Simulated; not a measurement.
Al (Pm-3m, No. 221): the geometry relaxed with DFT, PBE, plane waves (420 eV) with PAW, scalar-relativistic; the starting structure was generated, so it need not be a known form of this composition.

```
Al
1.0
     2.72184    0.00000    0.00000
     0.00000    2.72184    0.00000
     0.00000    0.00000    2.72184
Al
1
Direct
  0.00000 0.00000 0.00000
```

**What will an iDPC-like image along [001] show? Simulated as the projected potential of neutral atoms (B = 0.8 Å²) blurred by a 1.17 Å probe, the thin-sample limit of integrated differential phase contrast. Shot noise, a slight drift and the speckle of an amorphous layer were added.**

The columns repeat on a square net with a repeat of 2.72 Å (plane group p4mm). All columns are alike (Al). The shortest distance between visible columns is 2.72 Å in projection. Along the beam the structure repeats every 2.72 Å (by the cell; the image doesn't show it).

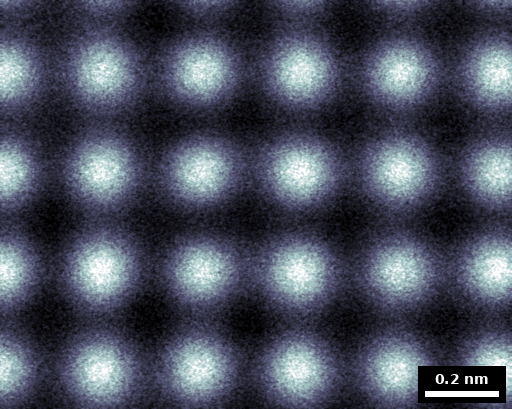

The simulated image.

Timing: the PBE relaxation behind this took 5.9 s on one thread of Intel Xeon Platinum 8259CL (Skylake/Cascade Lake). The command was `dft run input.yaml --threads 1 --pin off --max-ram 3584MiB --backend cpu --events-out ev --progress --plain --runs-dir out`. The host was shared with other jobs. The program was a development build.
